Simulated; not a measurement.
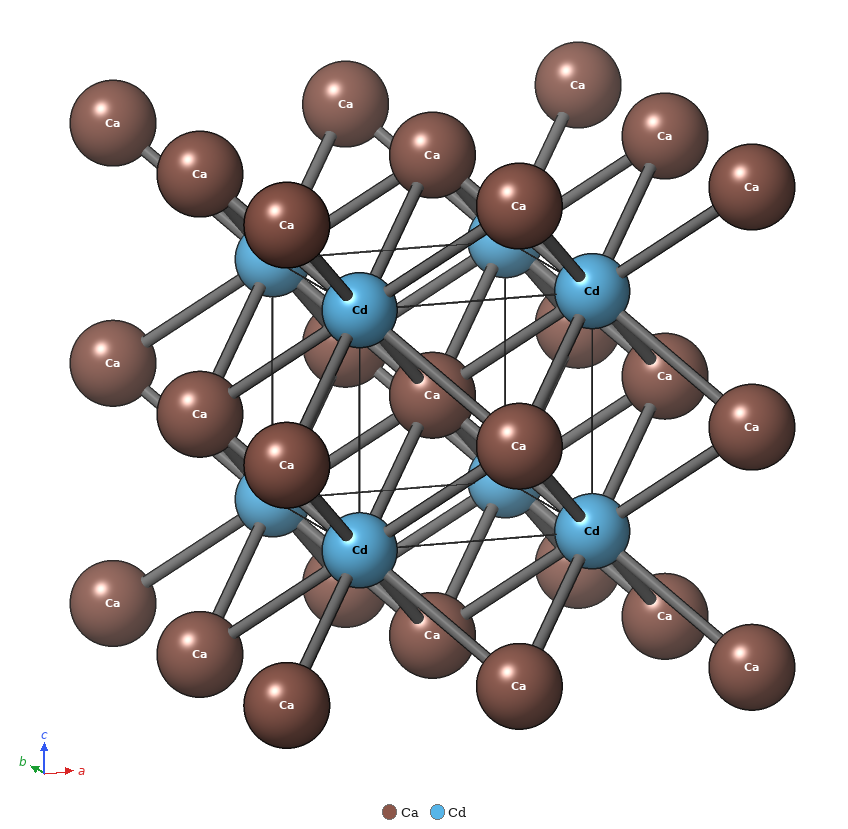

Crystal structure, ball-and-stick style, seen slightly off an axis. Lines trace the edges of the unit cell. Periodic images bonded to atoms of the box are shown as well.

CaCd, a = 3.859 Å, b = 3.859 Å, c = 3.826 Å, α = 90.00°, β = 90.00°, γ = 90.00°. Strictly the space group is P4/mmm (No. 123, within 0.01 Å). It is a distorted form of a primitive cubic structure, space group Pm-3m (No. 221) within 0.25 Å: caesium chloride (CsCl, B2) type. The initial geometry was a structure type filled with these elements by a generator (whether the compound takes this form wasn't checked). Earlier steps of the study may have refined or changed the cell and positions. It went into a calculation with the program.

This one geometry was computed with an electronic-structure code (DFT, plane waves, PAW) at three levels of theory: r2SCAN, LDA and PBE.

Q: Which level gives the highest pressure at this volume, and what does that say about its equilibrium volume?

A: Highest: PBE (0.0 GPa), which points to the largest equilibrium volume. Lowest, with the smallest volume: LDA (-3.8 GPa). Levels within 0.5 GPa of each other can't be told apart.

Q: How does the band gap change with the level of theory?

A: All levels give a metal.

Q: Collect the results in a table.

A:
| level | cutoff (eV) | k-mesh of the run's cell | gap (eV) | pressure (GPa) |
| --- | --- | --- | --- | --- |
| r2SCAN | 500 | 14×14×16 | metal | -0.8 |
| LDA | 420 | 14×14×16 | metal | -3.8 |
| PBE | 420 | 14×14×16 | metal | 0.0 |

Gaps are taken on the k-mesh or band path of each run.

Wall-clock times with 2 atoms in the input: LDA single point, 35 s; PBE single point, 38 s; r2SCAN single point, 78 s. They ran on one thread of Arm Neoverse V2. Launch command: `dft run input.yaml --threads 1 --pin off --max-ram 2560MiB --backend cpu --events-out ev --progress --plain --runs-dir out`. Each time covers all that its run computed. The hosts were shared with other jobs. The program was a development build.
